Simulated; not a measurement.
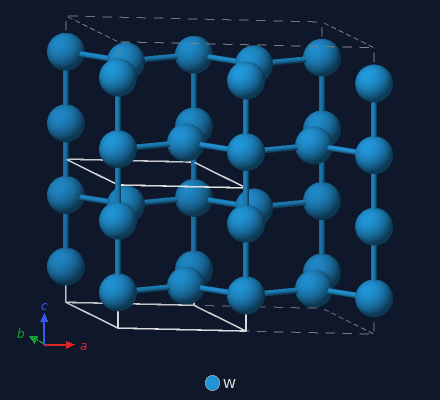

The structure; the drawing may span several cells.

Structure (in its standard cell), coordinates from a relaxation with DFT PBE, scalar-relativistic, plane waves, PAW; the starting structure was generated, so it need not be a known form of this composition:

```cif
data_structure
_symmetry_space_group_name_H-M 'P6_3/mmc'
_symmetry_Int_Tables_number 194
_cell_length_a 4.3548
_cell_length_b 4.3548
_cell_length_c 4.9618
_cell_angle_alpha 90.000
_cell_angle_beta 90.000
_cell_angle_gamma 120.000
_cell_volume 81.49
loop_
_atom_site_label
_atom_site_type_symbol
_atom_site_symmetry_multiplicity
_atom_site_Wyckoff_symbol
_atom_site_fract_x
_atom_site_fract_y
_atom_site_fract_z
_atom_site_occupancy
W1 W 2 b 0.00000 0.00000 0.75000 1
W2 W 2 d 0.33333 0.66667 0.75000 1
```

**What does the kinematic electron diffraction pattern along [211] look like at 200 kV (B = 0.3 Å²)?**

The spots form a centred rectangular net with both shortest vectors at d = 3.00 Å, 87.2° apart. They are -1 1 1 and 0 -1 1. The pattern has symmetry 2mm. A glide plane extinguishes reflections such as 1 1 -3, 2 -1 -3; reflections such as 0 3 -3, 3 -3 -3, 4 -5 -3 are allowed by the space group but vanish because the atoms sit on special positions.

Strongest reflections with d > 0.86 Å, one of each family (|F|² from tabulated Gaussian fits of the electron scattering factors, times a small damping for the curvature of the Ewald sphere):

| hkl | d (Å) | I (strongest = 100) |
| --- | --- | --- |
| 1 -2 0 | 2.177 | 100 |
| 1 -1 -1 | 3.002 | 30 |
| 2 -4 0 | 1.089 | 24 |
| 2 -3 -1 | 1.370 | 8 |
| 1 0 -2 | 2.073 | 6 |
| 2 -2 -2 | 1.501 | 3 |

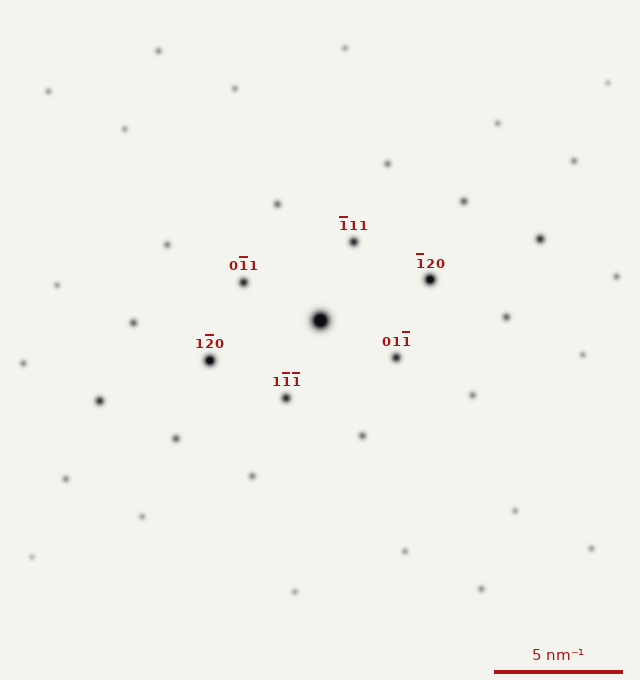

Calculated pattern, seen from the source side with [211] pointing towards the source.

The PBE cell relaxation behind this (4 atoms in its input) took 81 s of wall time on one thread (processor not recorded). The program was a development build.
